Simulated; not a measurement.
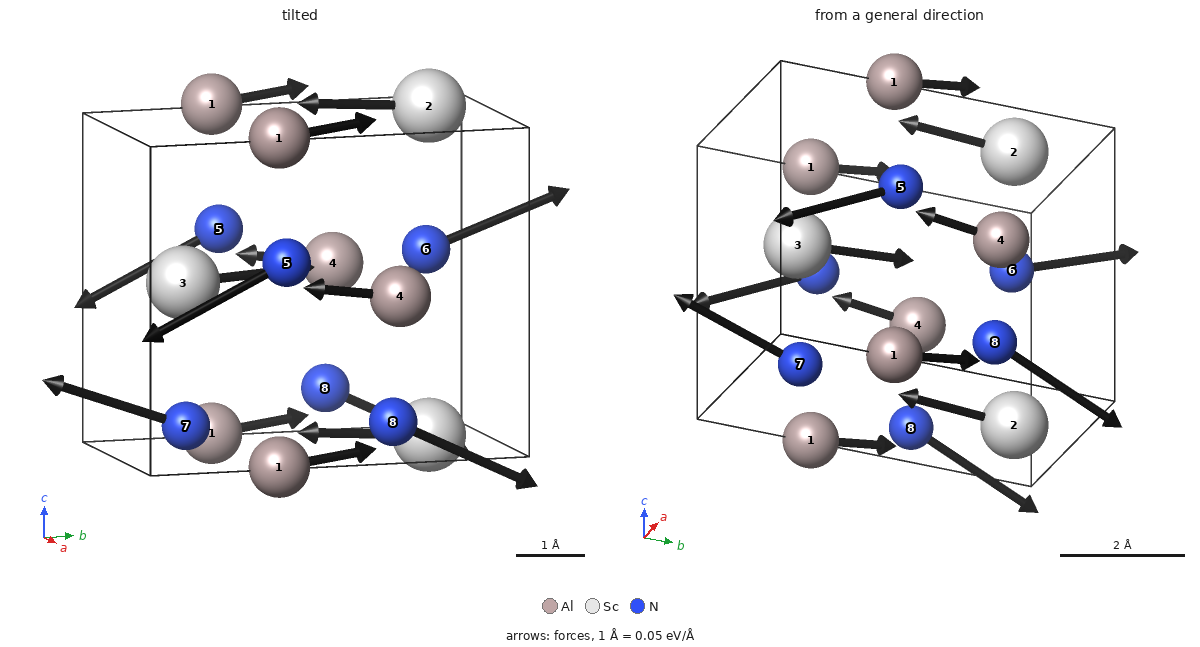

An orthographic spheres-only view of the structure, slightly off an axis and from a general direction. Atoms at the boundary of the simulation cell (the box) are drawn once for each face, edge or corner they touch. The arrows are the computed forces on the atoms.

System: ScAlN2. The numbers come from DFT, HSE06, plane waves, PAW, using an energy cutoff of 420 eV, k-grid 4×4×4, no spin polarisation.

Is the structure at a minimum of the energy?

Answer. No. The atoms still feel forces of up to about 0.11 eV/Å, above a usual threshold of 0.01 to 0.03 eV/Å.

What is the mean force per element?

Answer. Mean magnitudes: about Sc 0.077 eV/Å, Al 0.055 eV/Å, N 0.11 eV/Å.

Provenance: a structure type filled with these elements by a generator (whether the compound takes this form wasn't checked). Earlier steps of the study may have refined or changed the cell and positions. It was the input of a calculation with the program.

The HSE06 single point behind this (8 atoms in its input) took 81 s of wall time on 4 threads of Intel Xeon Platinum 8488C (Sapphire Rapids), with a peak memory of 2.3 GiB. The host was shared with other jobs. The program was a development build.
